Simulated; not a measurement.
System: Co, space group Fd-3m (No. 227), 2 atoms in the cell.

```cif
data_structure
_symmetry_space_group_name_H-M 'P 1'
_symmetry_Int_Tables_number 1
_cell_length_a 3.5911
_cell_length_b 3.5911
_cell_length_c 3.5911
_cell_angle_alpha 60.000
_cell_angle_beta 60.000
_cell_angle_gamma 60.000
_cell_volume 32.75
loop_
_atom_site_label
_atom_site_type_symbol
_atom_site_fract_x
_atom_site_fract_y
_atom_site_fract_z
_atom_site_occupancy
Co1 Co 0.00000 0.00000 0.00000 1
Co2 Co 0.25000 0.25000 0.25000 1
```

Level of theory: DFT, PBE, all-electron LAPW, scalar-relativistic, spin-polarised, 12×12×12 k mesh.

What does the calculation give for the electronic structure? The path is Γ–X–U–K–Γ–L–W–X.

A metal: bands cross the Fermi level along this path. The density of states at the Fermi level isn't well fixed here: it changes fast, and within 0.3 eV it runs from 1 to 2.3 per eV and cell. By projected weight, the states within 0.3 eV of the Fermi level are Co 3d almost alone. The two spin channels differ: the cell has a net moment of 3.5 μB, with spin up in the majority.

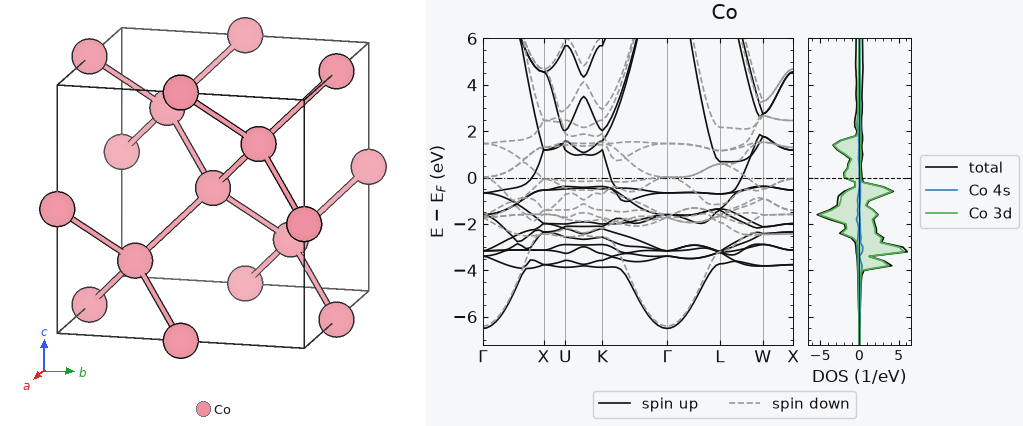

Band structure and density of states, beside the structure. Energies are counted from the Fermi level. The path runs straight from each named point to the next. The partial curves are projected on atomic shells. Spin-down states are drawn negative.

The run behind this (2 atoms in its input) took 83 s on one thread (processor not recorded). Launch command: `dft run input.yaml --threads 1 --pin off --max-ram 3072MiB --backend cpu --events-out ev --progress --plain --runs-dir out`. The program was a development build.
